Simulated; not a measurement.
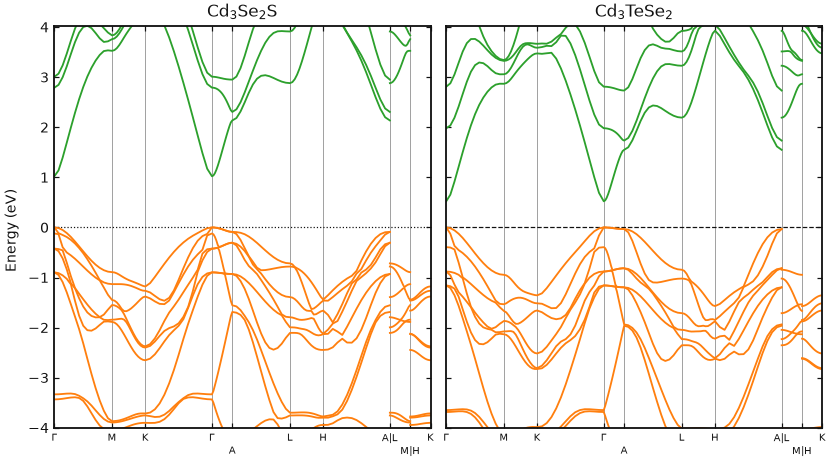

Band structures of two compounds with space group P3m1 and 6 atoms in the cell that differ in one element, each in its own cell. Zero is the valence-band top, or the Fermi level for a metal. Method: DFT r2SCAN, scalar-relativistic, plane waves, PAW, no spin polarisation.

What does putting Te in place of S do to the gap?

Answer. Gaps along the path: Cd₃Se₂S 1.02 eV (direct), at 28.5 Å³ per atom; Cd₃TeSe₂ 0.52 eV (direct), at 31.8 Å³ per atom. Going from S to the heavier Te narrows the gap by 0.50 eV.

Cd₃Se₂S and Cd₃TeSe₂: the structure is an invented one, so it need not be a known or stable phase. Spin-orbit coupling is left out, which matters for Te.

Time and hardware: of two timed runs behind this (r2SCAN single point), the shorter took 1.9 min of wall time and the longer 3 min, on 4 threads of Arm Neoverse V2 or Intel Xeon Platinum 8259CL (Skylake/Cascade Lake). Shared hosts; development build.
